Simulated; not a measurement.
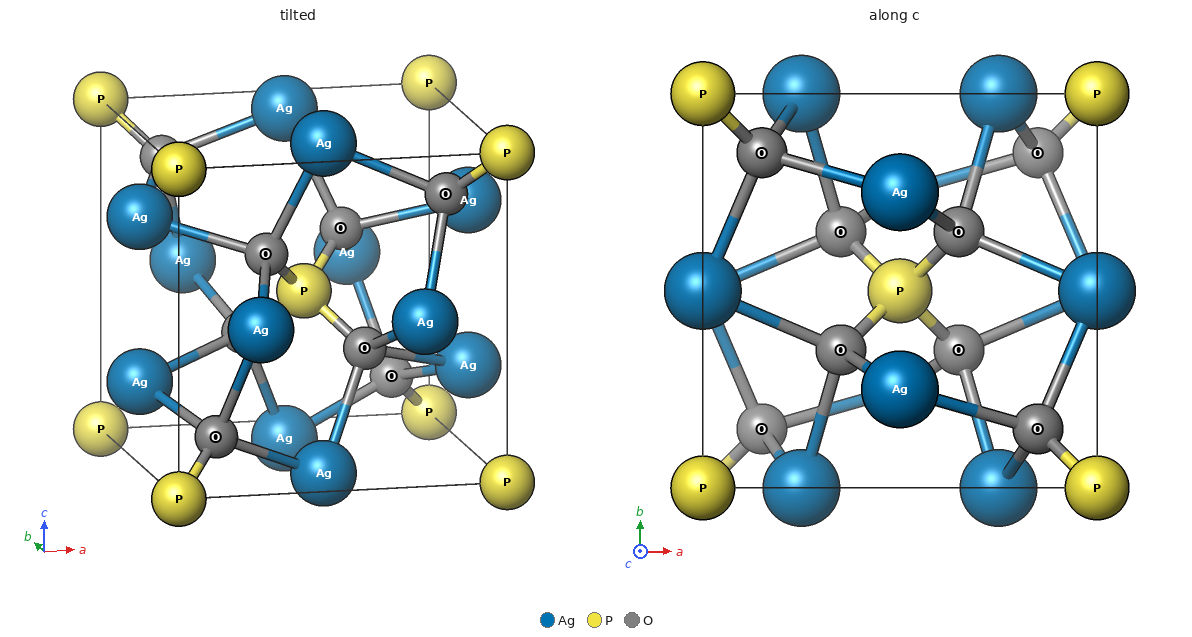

Ball-and-stick representation of a periodic structure, projected slightly off an axis and along the c axis. One conventional unit cell is framed, with atoms on its boundary repeated.

Unit-cell dimensions: a = 6.026 Å, b = 6.026 Å, c = 6.026 Å, α = 90.00°, β = 90.00°, γ = 90.00°.

Q: Which compound is drawn?

A: Ag3PO4. The cell holds 6 Ag, 2 P, 8 O, counting shared atoms by their share.

Q: What space-group symmetry does the structure have?

A: P-43n (No. 218), with Ag on 6d, P on 2a and O on 8e.

Q: What is P bonded to?

A: Four O in a tetrahedral arrangement at about 1.6 Å.

Q: Describe the connectivity.

A: The bonds build a three-dimensional framework.

It goes back to a structure as deposited in the Crystallography Open Database. Earlier steps of the study may have refined or changed the cell and positions. A calculation with the program used it as input.

The run behind this (16 atoms in its input) needed 63 s (wall time) on one thread of Arm Neoverse V1. The host was shared, so the time is rough. The program was a development build.
